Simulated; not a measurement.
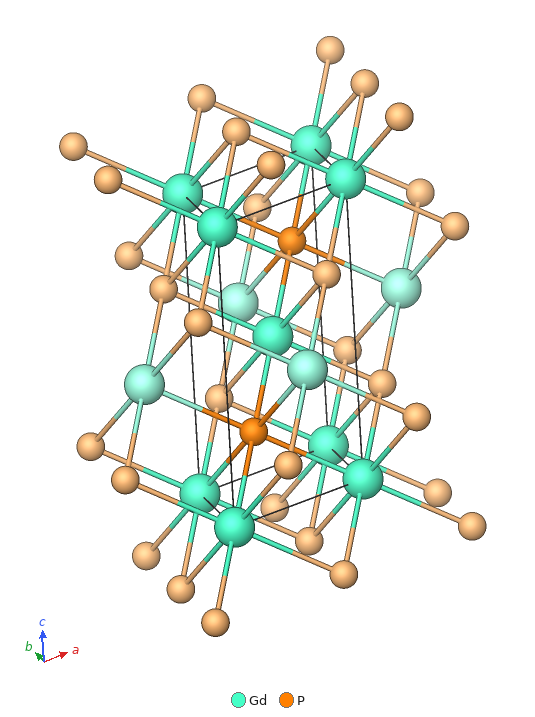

View slightly off an axis, drawn as a ball-and-stick model. The wireframe shows the cell (the run's own, in a reduced setting). Bonded atoms from the next cells complete the picture, in fainter colours.

```
CELL_PARAMETERS angstrom
0.00000 2.85162 -2.85162
-2.85162 2.85162 0.00000
2.85162 5.70325 2.85162
ATOMIC_POSITIONS crystal
Gd 0.00000 0.00000 0.00000
Gd 0.50000 0.50000 0.50000
P 0.75000 0.75000 0.75000
P 0.25000 0.25000 0.25000
```

Method used: DFT, PAW plane waves, r2SCAN+U. It ran with 500 eV cutoff, k-points about 0.30 Å⁻¹ apart, Fermi-Dirac smearing of 0.1 eV, U_eff = 3.34 eV on Gd f, collinear spins. The state is antiferromagnetic.

### List the Bader charges.

Gd +1.73 e; P -1.73 e.

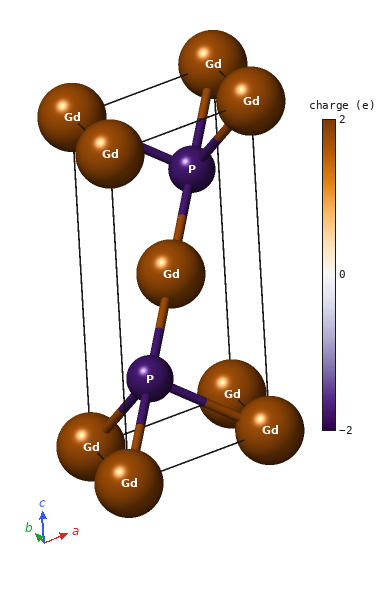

The atoms coloured by those charges.

This is a generated cell, made by putting these elements into a known structure type (the compound may or may not exist in this form), not relaxed. An electronic-structure calculation with the program was run on it.

The run behind this (4 atoms in its input) took 1.8 min of wall time on one thread (processor not recorded). The program was a development build.
